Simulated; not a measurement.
**Run report: AlIn₅Sb₆, band-structure calculation (part 1 of 2)**

- system: AlIn₅Sb₆ (P-4m2, 12 atoms in the cell)
- method: DFT PBE, scalar-relativistic, plane waves, PAW, no spin polarisation

The structure was made by a generator, so it may or may not be a known phase. Figures and captions count atoms from 1; the log counts them from 0 in places.

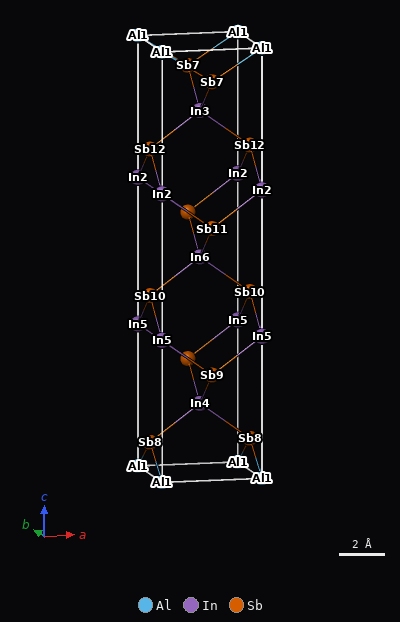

Fig. 1: The structure (ball-and-stick view of the cell of the calculation, seen slightly off an axis; atoms are numbered from 1 in the order of the input). An atom can appear more than once, as a periodic image.

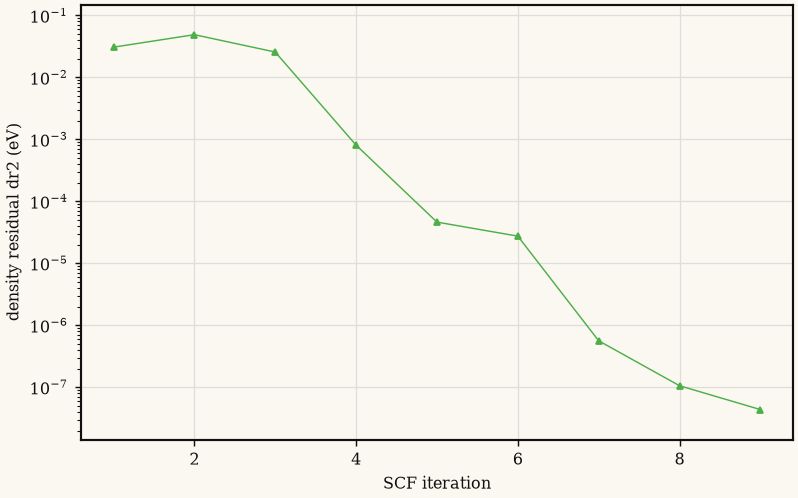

Fig. 2: Convergence of the self-consistent field: density residual dr2 against the SCF iteration. The residual falls almost steadily, with no more than small rises.

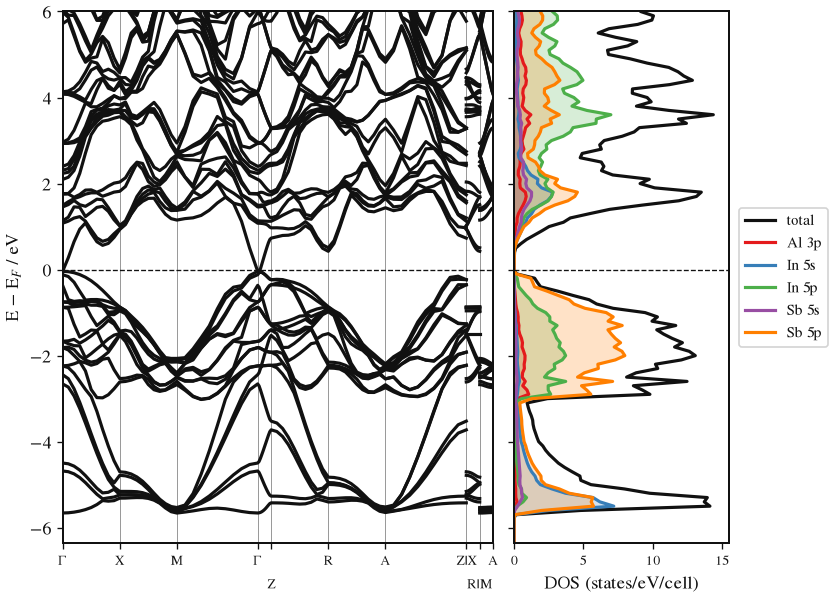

Fig. 3: Band structure along Γ–X–M–Γ–Z–R–A–Z|X–R|M–A and density of states (projected on Löwdin-orthogonalised atomic shells), with energies from the Fermi level. Filled and empty bands touch or nearly touch at the Fermi level along this path: a zero-gap or semimetallic system, unless bands cross it elsewhere.

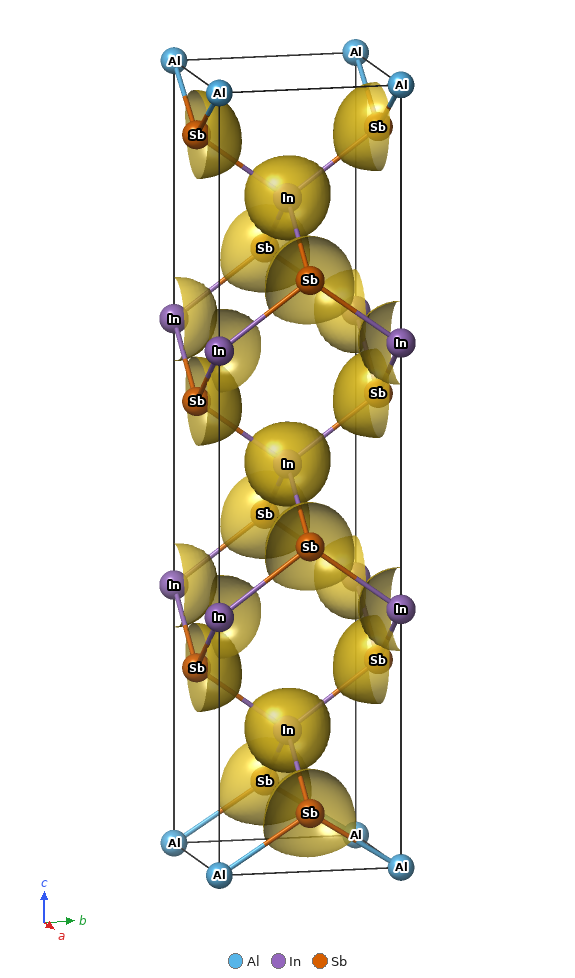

Fig. 4: Isosurface of the valence pseudo-density at 0.4 e/Å³ (yellow), seen slightly off an axis. Sticks mark near contacts. The outline is the cell set on symmetry axes. At this value the density breaks into separate islands; it holds about 75 % of the electrons treated as valence (semicore included). It is pinched off along the Al–Sb (2.74 Å) and In–Sb (2.86 Å) contacts. On the grid the lowest density along these lines, outside the cores, is 0.28 e/Å³ (Al–Sb, 2.74 Å) and 0.33 e/Å³ (In–Sb, 2.86 Å). Core electrons are frozen (PAW), so the fields are smoothed inside the atomic spheres.

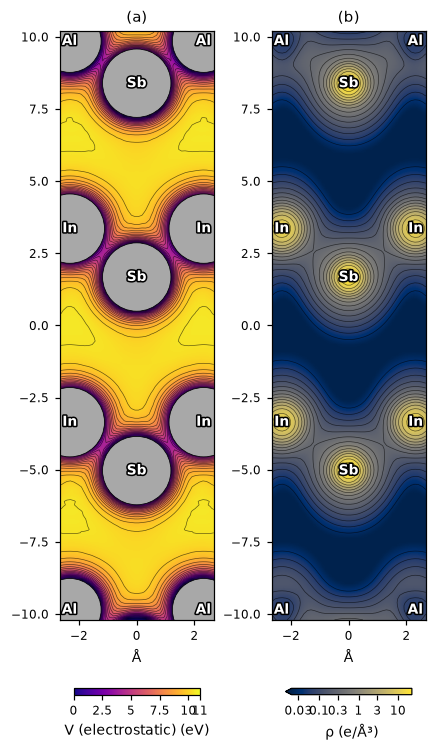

Fig. 5: (a) electrostatic potential energy of an electron; (b) valence electron density on the (010) plane of the conventional cell. Grey discs, where drawn, cover atomic cores. Atoms in the plane: Al, In and Sb. Al–Sb (2.74 Å): ρ at the midpoint is about 0.37 e/Å³. In–Sb (2.86 Å): ρ at the midpoint is about 0.34 e/Å³. Away from the nuclei the density in this plane falls to 0.008 e/Å³ at its lowest. Outside the cores the potential energy rises away from the atoms and is highest about 2.8 Å from the nearest atoms; outside the discs it spans about 10 eV, and its zero is arbitrary.

The input that produced these results follows, with the program's output.

**The input**
```yaml
crystal:
  lattice:
    - [4.6398508, 0.0, 0.0]
    - [0.0, 4.6398508, 0.0]
    - [0.0, 0.0, 19.7088151]
  atoms:
    - { symbol: Al, position: [0.0, 0.0, 0.0] }
    - { symbol: In, position: [0.0, 0.0, 0.670185] }
    - { symbol: In, position: [0.5, 0.5, 0.840214] }
    - { symbol: In, position: [0.5, 0.5, 0.159786] }
    - { symbol: In, position: [0.0, 0.0, 0.329815] }
    - { symbol: In, position: [0.5, 0.5, 0.5] }
    - { symbol: Sb, position: [0.5, 0.0, 0.925909] }
    - { symbol: Sb, position: [0.0, 0.5, 0.074091] }
    - { symbol: Sb, position: [0.5, 0.0, 0.244755] }
    - { symbol: Sb, position: [0.0, 0.5, 0.4149] }
    - { symbol: Sb, position: [0.5, 0.0, 0.5851] }
    - { symbol: Sb, position: [0.0, 0.5, 0.755245] }
basis:
  ecutwfc: 420
kpoints:
  mp_grid: { grid: [8, 8, 2] }
  band_path:
    path:
      - [[0.0, 0.0, 0.0], [0.0, 0.5, 0.0], [0.5, 0.5, 0.0], [0.0, 0.0, 0.0], [0.0, 0.0, 0.5], [0.0, 0.5, 0.5], [0.5, 0.5, 0.5], [0.0, 0.0, 0.5]]
      - [[0.0, 0.5, 0.0], [0.0, 0.5, 0.5]]
      - [[0.5, 0.5, 0.0], [0.5, 0.5, 0.5]]
    npoints: 10
hamiltonian:
  xc: pbe
scf:
  occupations: { method: gaussian, width: 0.1 }
  n_extra_bands: 30
output:
  forces: true
  stress: true
  eigenvalues: true
  populations: true
  dos: { projected: true, de: 0.02, nscf_kmesh: { grid: [10, 10, 3] } }
  bader: false
  write_density: true
  write_potential: true
  elf: true
  volumetric_format: npy
```

Launched with:
```bash
dft run input.yaml --threads 4 --pin off --max-ram 8192MiB --backend cpu --events-out ev --progress --plain --runs-dir out
```

**The program's output**
```
scf.n_extra_bands = 30 over 79 filled bands (N_el = 158.0): the run solves 109 bands
Engine: dft, x86_64-unknown-linux-gnu
Pseudopotentials: kind: paw
Pseudopotential: Al, paw, valence charge 3, recommended cutoff 420 eV (normal), Al.paw
Pseudopotential: In, paw, valence charge 13, recommended cutoff 420 eV (normal), In.paw
Pseudopotential: Sb, paw, valence charge 15, recommended cutoff 420 eV (normal), Sb.paw
Functional definition: PBE
  parameter kappa = 0.804
  parameter beta = 0.06672455060314922
  exchange = pbe_x(kappa = kappa, mu = beta*pi^2/3)
  correlation = pbe_c(beta = beta)
Crystal: 12 atoms, lattice volume = 424.296 Å³
Basis set: ecut = 420 eV, 8297 PW (Γ), exchange–correlation on 64×64×270 points (8 copies of the dense FFT grid, shifted against one another)
Bands: 109, of which v1, the nominal top of the filled ones, is band 79 counted from 1 (78 counted from 0)
Symmetry: 8 space group operations
Space group: P-4m2 (ITA 115), of the structure as read, at distance tolerance 7.5e-5 Å
k-points: 30 of 128
Non-local potential: Al, projectors of the file, l = 0: 2, l = 1: 2, l = 2: 1
Non-local potential: In, projectors of the file, l = 0: 2, l = 1: 2, l = 2: 2, l = 3: 2
Non-local potential: Sb, projectors of the file, l = 0: 2, l = 1: 2, l = 2: 2, l = 3: 2
PAW form: soft (Blöchl's): semilocal exchange-correlation on the pseudo side does not see the compensation charge
PAW one-centre angular grid: Al, 110 points (default); XC on 64 Gauss nodes
PAW one-centre angular grid: In, 590 points (default); XC on 64 Gauss nodes
PAW one-centre angular grid: Sb, 590 points (default); XC on 64 Gauss nodes
Initial density: superposition of atomic densities (neutral atoms: chi_scale 0, normalization atom), corrected by the library's trained network
Initial wavefunctions: pseudopotential atomic-orbital guess
Functional: x = pbe(κ = 0.804, μ = 0.2195149727645171), c = pbe(β = 0.06672455060314922)
SCF iter   1: F=—  HF=-67435.203719 eV  |F-HF|=—  |Δ(HF+E_count)|=         —  Δρ=1.71e-3  dr2=3.08e-2  ethr=1.77e-3  ⟨swp⟩=6.9  Hψ=13764  notcnv=0  defer=233
preconditioner: auto → LDOS  [insulator: Δε(μ)=0.447 eV  Ē_g=14.020 eV  σ=0.100 eV  W_gap=0.71  n_scr=94 (ndim 8)  ℏωp=17.8 eV  f_vac=0.110  D(μ)=0.32/eV (n_scr^D=2)  ε∞_Penn≈2.6  β→1.0]
SCF iter   2: F=—  HF=-67435.201128 eV  |F-HF|=—  |Δ(HF+E_count)|=   2.59e-3  Δρ=1.86e-3  dr2=4.90e-2  ethr=1.95e-5  ⟨swp⟩=2.0  Hψ=5403  notcnv=0  defer=622
SCF iter   3: F=—  HF=-67435.190633 eV  |F-HF|=—  |Δ(HF+E_count)|=   1.05e-2  Δρ=5.64e-4  dr2=2.57e-2  ethr=1.95e-5  ⟨swp⟩=2.0  Hψ=4080  notcnv=0  defer=622
SCF iter   4: F=—  HF=-67435.188095 eV  |F-HF|=—  |Δ(HF+E_count)|=   2.54e-3  Δρ=2.77e-4  dr2=8.08e-4  ethr=1.63e-5  ⟨swp⟩=1.9  Hψ=3030  notcnv=0  defer=586
SCF iter   5: F=—  HF=-67435.187882 eV  |F-HF|=—  |Δ(HF+E_count)|=   2.13e-4  Δρ=7.29e-5  dr2=4.63e-5  ethr=5.11e-7  ⟨swp⟩=2.3  Hψ=4761  notcnv=0  defer=493
SCF iter   6: F=—  HF=-67435.188015 eV  |F-HF|=—  |Δ(HF+E_count)|=   1.33e-4  Δρ=3.44e-5  dr2=2.75e-5  ethr=2.93e-8  ⟨swp⟩=2.0  Hψ=4949  notcnv=0  defer=318
SCF iter   7: F=—  HF=-67435.188010 eV  |F-HF|=—  |Δ(HF+E_count)|=   5.44e-6  Δρ=8.64e-6  dr2=5.63e-7  ethr=1.74e-8  ⟨swp⟩=2.0  Hψ=4507  notcnv=0  defer=318
SCF iter   8: F=—  HF=-67435.188010 eV  |F-HF|=—  |Δ(HF+E_count)|=   5.04e-8  Δρ=2.73e-6  dr2=1.06e-7  ethr=6.33e-11  ⟨swp⟩=19.4  Hψ=27372  notcnv=0
SCF iter   9: F=-67435.188010 eV  HF=-67435.188010 eV  |F-HF|=2.56e-8  |Δ(HF+E_count)|=   9.31e-8  Δρ=1.61e-6  dr2=4.37e-8  ethr=6.33e-11  ⟨swp⟩=8.2  Hψ=17622  notcnv=0
SCF 1 converged in 9 iterations: F = -67435.188010 eV  dr2 = 4.37e-8
  greatest PAW one-centre occupation: 0.995 electrons in one spin orbital (limit 2), on the Sb atom at site 9 (counted from 0), in its partial waves of l = 2
NSCF: frozen V_eff on 93 k-points
NSCF: frozen V_eff on 42 k-points
SCF converged after 9 iterations
Free energy (F): -67435.188010 eV
Harris-Foulkes:  -67435.188010 eV  (|F-HF|=2.56e-8)
Internal energy: -67435.186391 eV  (E = F + TS)
E sigma→0 (E₀):  -67435.187200 eV
Entropy (-TS):   -0.001619 eV (-0.135 meV/atom)
Fermi energy:    6.500767 eV
--- Per-component energies (eV) ---
  E_band       = -1614.903661
  E_kinetic    = 2474.390843
  E_local      = -18894.738388  (includes V_loc(G=0)·N_el)
  E_nonlocal   = 4022.334504
  E_hartree    = 8189.468908
  E_xc         = -1942.138047
  E_vxc        = -1096.708421  (∫ρ·V_xc dr)
  E_paw        = -48700.159704  (= ΣΔE_a)
  E_vpaw       = -4499.132603  (= ΣTr[D̂ρ^β])
  E_aug_tail   = 0.000118  (compensation charges beyond the density's cutoff)
  E_ewald      = -12584.344625
  E_smearing   = -0.001619  (= −TS)
  E_closure    = 0.000000  (closes the sum)
  Σ components = -67435.188010   (vs F -67435.188010, Δ=0.00e0)
```

Timing: the PBE single point behind this (12 atoms in its input) took 2 min on 4 threads of Intel Xeon Platinum 8488C (Sapphire Rapids), with a peak memory of 3.1 GiB. The host was shared with other jobs. The program was a development build.
